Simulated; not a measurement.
## Two runs on Cd

System: Cd (P6/mmm, 3 atoms in the cell).
Method of run A: DFT, PBE, PAW with the program's default frozen-core files, scalar-relativistic, no spin polarisation.

The structure was built on a prototype by a generator; it need not be a known phase. Text and figures count atoms from 1; the logs count them from 0 in places.

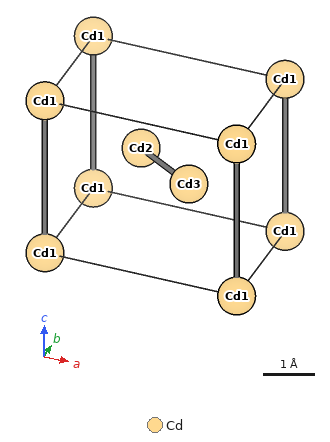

The input geometry (ball-and-stick view of the cell of the calculation, seen slightly off an axis; atoms are numbered from 1 in the order of the input).

**Input, run A**
```yaml
crystal:
  lattice:
    - [5.0540697844, 0.0, 0.0]
    - [-2.5270348922, 4.3769528258, 0.0]
    - [0.0, 0.0, 3.1335232664]
  atoms:
    - { symbol: Cd, position: [0.0, 0.0, 0.0] }
    - { symbol: Cd, position: [0.3333333333, 0.6666666667, 0.5] }
    - { symbol: Cd, position: [0.6666666667, 0.3333333333, 0.5] }
kpoints:
  mp_grid: { grid: [7, 7, 10] }
scf:
  occupations: { method: fermi_dirac, width: 0.08 }
hamiltonian:
  xc: pbe
  pseudopotentials: { kind: paw }
output:
  forces: true
  stress: true
relax:
  f_tol: 0.005
  max_steps: 40
  cell: {}
```

Command:
```bash
dft run input.yaml --threads 1 --pin off --max-ram 3072MiB --backend cpu --events-out ev --progress --plain --runs-dir out
```

Hardware: 1 thread of Arm Neoverse V2, 24 GiB of memory available, shared host.

**Output, shortened to warnings, some set-up lines, iterations and results (run A)**
```
Basis set: ecut = 420 eV, 1349 PW (Γ), exchange–correlation on 72×72×48 points (8 copies of the dense FFT grid, shifted against one another)
Symmetry: 24 space group operations
k-points: 48 of 490
Initial density: superposition of atomic densities (neutral atoms: chi_scale 0, normalization atom), corrected by the library's trained network
[...]
SCF iter   1: F=—  HF=-24763.184106 eV  |F-HF|=—  |Δ(HF+E_count)|=         —  Δρ=1.01e-3  dr2=6.60e-4  ethr=1.77e-3  ⟨swp⟩=6.1  Hψ=6260  notcnv=0  defer=7
SCF iter   2: F=—  HF=-24763.184822 eV  |F-HF|=—  |Δ(HF+E_count)|=   7.16e-4  Δρ=6.41e-4  dr2=2.89e-4  ethr=1.10e-6  ⟨swp⟩=2.3  Hψ=2931  notcnv=0  defer=9
SCF iter   3: F=—  HF=-24763.184918 eV  |F-HF|=—  |Δ(HF+E_count)|=   9.66e-5  Δρ=1.67e-4  dr2=2.52e-5  ethr=4.82e-7  ⟨swp⟩=2.7  Hψ=2486  notcnv=0  defer=9
SCF iter   4: F=—  HF=-24763.184944 eV  |F-HF|=—  |Δ(HF+E_count)|=   2.53e-5  Δρ=4.46e-5  dr2=2.04e-6  ethr=4.21e-8  ⟨swp⟩=2.1  Hψ=2339  notcnv=0  defer=9
SCF iter   5: F=—  HF=-24763.184944 eV  |F-HF|=—  |Δ(HF+E_count)|=   1.08e-7  Δρ=1.47e-5  dr2=1.37e-7  ethr=3.40e-9  ⟨swp⟩=2.0  Hψ=2427  notcnv=0  defer=9
[... 25 lines ...]
SCF iter   4: F=—  HF=-24763.194987 eV  |F-HF|=—  |Δ(HF+E_count)|=   6.66e-9  Δρ=9.36e-7  dr2=6.45e-10  ethr=2.01e-11  ⟨swp⟩=2.0  Hψ=2565  notcnv=0
SCF iter   5: F=—  HF=-24763.194987 eV  |F-HF|=—  |Δ(HF+E_count)|=  6.91e-11  Δρ=2.23e-7  dr2=8.64e-11  ethr=1.07e-12  ⟨swp⟩=2.7  Hψ=2815  notcnv=0
SCF iter   6: F=-24763.194987 eV  HF=-24763.194987 eV  |F-HF|=0.00e0  |Δ(HF+E_count)|=  1.82e-11  Δρ=5.12e-8  dr2=3.71e-12  ethr=1.00e-12  ⟨swp⟩=4.9  Hψ=5983  notcnv=0
SCF 5 converged in 6 iterations: F = -24763.194987 eV  dr2 = 3.71e-12
relax step   5: F+E_penalty+E_count = -24763.19498750 eV  Δ(F+E_penalty+E_count) = -5.769e-4 eV  max|allowed force component| = 1.386e-17 eV/Å  Δτ_max = 0.0000 Å  P = -0.024 …
basis re-selected at this cell: Δ(F+E_penalty+E_count) = -5.769e-4 eV, ΔP = -0.005 GPa vs the last step (what re-selecting the basis moved, of the pressure what is left beyond the Pulay correction that the steps carried, after the strain that the cell walked since its last selection, with what the …
SCF converged after 6 iterations
Free energy (F): -24763.194987 eV
Harris-Foulkes:  -24763.194987 eV  (|F-HF|=0.00e0)
Internal energy: -24763.173396 eV  (E = F + TS)
E sigma→0 (E₀):  -24763.184192 eV
Entropy (-TS):   -0.021591 eV (-7.197 meV/atom)
Fermi energy:    12.986478 eV
--- Per-component energies (eV) ---
  E_band       = -1269.277735
  E_kinetic    = 1513.985784
  E_local      = -9234.132969  (includes V_loc(G=0)·N_el)
  E_nonlocal   = 96.432269
  E_hartree    = 4318.144439
  E_xc         = -530.551745
  E_vxc        = -665.328560  (∫ρ·V_xc dr)
  E_paw        = -12246.973920  (= ΣΔE_a)
  E_vpaw       = -1616.523194  (= ΣTr[D̂ρ^β])
  E_aug_tail   = 0.000039  (compensation charges beyond the density's cutoff)
  E_ewald      = -8680.077294
  E_smearing   = -0.021591  (= −TS)
  E_closure    = -0.000000  (closes the sum)
  Σ components = -24763.194987   (vs F -24763.194987, Δ=0.00e0)
--- Forces (eV/Å), atoms counted from 1 ---
  atom   1  Cd    -0.00000000    -0.00000000     0.00000000
  atom   2  Cd    -0.00000000    -0.00000000     0.00000000
  atom   3  Cd     0.00000000     0.00000000    -0.00000000
  max |Σ_I F_I| component: 8.41e-30 eV/Å
--- Stress (GPa, compression-positive) ---
       -0.023816       0.000000       0.000000
        0.000000      -0.023816      -0.000000
        0.000000       0.000000      -0.025713
  P = ⅓ Tr σ = -0.0244 GPa (-0.244 kbar)
--- Relaxed structure (4 steps of the walk, 4 accepted, 1 SCFs on fresh bases) ---
  F+E_penalty+E_count = -24763.19498750 eV   max|allowed force component| = 1.386e-17 eV/Å   (the final SCF, on the basis selected at the relaxed cell)
  cell:  # Å, volume = 70.9477 Å³
    - [5.141387857779673, 2.527522917850712e-33, -1.263761458925356e-33]
    - [-2.5706939288898365, 4.452572495546052, -7.361811802286255e-34]
    - [-7.83532104550806e-34, -9.794151306885075e-34, 3.0991824661152525]
  atoms:
    - { symbol: Cd, position: [4.940188341448779e-36, -1.7111739284386158e-35, 2.0590230357872116e-84] }
[...]
```

Run B used a changed input.

**The two runs side by side**

```csv
quantity,run A,run B
outcome,converged,converged
free energy per atom (eV),−8254.3983,−8254.7863
"energy per atom, smearing taken to zero (eV)",−8254.3947,−8254.7828
pressure (GPa),−0.02,0.01
volume per atom (Å³),23.65,22.26
largest force (eV/Å),0.000,0.000
SCF iterations,25,25
irreducible k-points,48,48
wall time (shared host),18 s,18 s
```

What was changed in the input?

The change (lines with − go, lines with + come):
```diff
+  dispersion: d3bjatm
```

The total energies belong to different models, so their difference says nothing on which is more stable or more accurate. The volume per atom goes from 23.65 to 22.26 Å³. The number of SCF iterations is the same.

**Output, shortened to warnings, some set-up lines, iterations and results (run B)**
```
Basis set: ecut = 420 eV, 1349 PW (Γ), exchange–correlation on 72×72×48 points (8 copies of the dense FFT grid, shifted against one another)
Symmetry: 24 space group operations
k-points: 48 of 490
Initial density: superposition of atomic densities (neutral atoms: chi_scale 0, normalization atom), corrected by the library's trained network
[...]
SCF iter   1: F=—  HF=-24764.339534 eV  |F-HF|=—  |Δ(HF+E_count)|=         —  Δρ=1.01e-3  dr2=6.60e-4  ethr=1.77e-3  ⟨swp⟩=6.1  Hψ=6260  notcnv=0  defer=7
SCF iter   2: F=—  HF=-24764.340250 eV  |F-HF|=—  |Δ(HF+E_count)|=   7.16e-4  Δρ=6.41e-4  dr2=2.89e-4  ethr=1.10e-6  ⟨swp⟩=2.3  Hψ=2931  notcnv=0  defer=9
SCF iter   3: F=—  HF=-24764.340347 eV  |F-HF|=—  |Δ(HF+E_count)|=   9.66e-5  Δρ=1.67e-4  dr2=2.52e-5  ethr=4.82e-7  ⟨swp⟩=2.7  Hψ=2486  notcnv=0  defer=9
SCF iter   4: F=—  HF=-24764.340372 eV  |F-HF|=—  |Δ(HF+E_count)|=   2.53e-5  Δρ=4.46e-5  dr2=2.04e-6  ethr=4.21e-8  ⟨swp⟩=2.1  Hψ=2339  notcnv=0  defer=9
SCF iter   5: F=—  HF=-24764.340372 eV  |F-HF|=—  |Δ(HF+E_count)|=   1.08e-7  Δρ=1.47e-5  dr2=1.37e-7  ethr=3.40e-9  ⟨swp⟩=2.0  Hψ=2427  notcnv=0  defer=9
[... 25 lines ...]
SCF iter   4: F=—  HF=-24764.358989 eV  |F-HF|=—  |Δ(HF+E_count)|=   1.50e-8  Δρ=1.37e-6  dr2=6.92e-10  ethr=5.02e-11  ⟨swp⟩=2.0  Hψ=2576  notcnv=0
SCF iter   5: F=—  HF=-24764.358989 eV  |F-HF|=—  |Δ(HF+E_count)|=  2.58e-10  Δρ=2.13e-7  dr2=5.46e-11  ethr=1.15e-12  ⟨swp⟩=2.7  Hψ=3161  notcnv=0
SCF iter   6: F=-24764.358989 eV  HF=-24764.358989 eV  |F-HF|=0.00e0  |Δ(HF+E_count)|=  7.28e-12  Δρ=6.90e-8  dr2=5.46e-12  ethr=1.00e-12  ⟨swp⟩=4.9  Hψ=5771  notcnv=0
SCF 5 converged in 6 iterations: F = -24764.358989 eV  dr2 = 5.46e-12
relax step   5: F+E_penalty+E_count = -24764.35898895 eV  Δ(F+E_penalty+E_count) = +9.951e-4 eV  max|allowed force component| = 2.313e-17 eV/Å  Δτ_max = 0.0000 Å  P = +0.012 …
basis re-selected at this cell: Δ(F+E_penalty+E_count) = +9.951e-4 eV, ΔP = +0.001 GPa vs the last step (what re-selecting the basis moved, of the pressure what is left beyond the Pulay correction that the steps carried, after the strain that the cell walked since its last selection, with what the …
SCF converged after 6 iterations
Free energy (F): -24764.358989 eV
Harris-Foulkes:  -24764.358989 eV  (|F-HF|=0.00e0)
Internal energy: -24764.337766 eV  (E = F + TS)
E sigma→0 (E₀):  -24764.348377 eV
Entropy (-TS):   -0.021223 eV (-7.074 meV/atom)
Fermi energy:    14.105982 eV
--- Per-component energies (eV) ---
  E_band       = -1211.887722
  E_kinetic    = 1515.197890
  E_local      = -8938.286697  (includes V_loc(G=0)·N_el)
  E_nonlocal   = 96.200103
  E_hartree    = 4198.585584
  E_xc         = -531.569461
  E_vxc        = -666.753367  (∫ρ·V_xc dr)
  E_paw        = -12246.401846  (= ΣΔE_a)
  E_vpaw       = -1615.416921  (= ΣTr[D̂ρ^β])
  E_aug_tail   = 0.000043  (compensation charges beyond the density's cutoff)
  E_ewald      = -8856.867542
  E_disp       = -1.195840  (pairwise vdW)
  E_smearing   = -0.021223  (= −TS)
  E_closure    = -0.000000  (closes the sum)
  Σ components = -24764.358989   (vs F -24764.358989, Δ=0.00e0)
--- Forces (eV/Å), atoms counted from 1 ---
  atom   1  Cd     0.00000000    -0.00000000     0.00000000
  atom   2  Cd    -0.00000000     0.00000000     0.00000000
  atom   3  Cd     0.00000000    -0.00000000    -0.00000000
  max |Σ_I F_I| component: 1.16e-18 eV/Å
--- Stress (GPa, compression-positive) ---
        0.014547      -0.000000       0.000000
       -0.000000       0.014547       0.000000
        0.000000       0.000000       0.007864
  P = ⅓ Tr σ = 0.0123 GPa (0.123 kbar)
--- Relaxed structure (4 steps of the walk, 4 accepted, 1 SCFs on fresh bases) ---
  F+E_penalty+E_count = -24764.35898895 eV   max|allowed force component| = 2.313e-17 eV/Å   (the final SCF, on the basis selected at the relaxed cell)
  cell:  # Å, volume = 66.7867 Å³
    - [5.044930366016659, -1.5797018236566953e-33, -1.737672006022365e-33]
    - [-2.5224651830083293, 4.369037857293953, 1.848050481655307e-34]
    - [-1.0773566437573583e-33, -4.897075653442538e-34, 3.030043120176515]
  atoms:
    - { symbol: Cd, position: [-6.786027947398956e-36, 7.333602550451224e-36, 5.147557589468029e-85] }
[...]
```
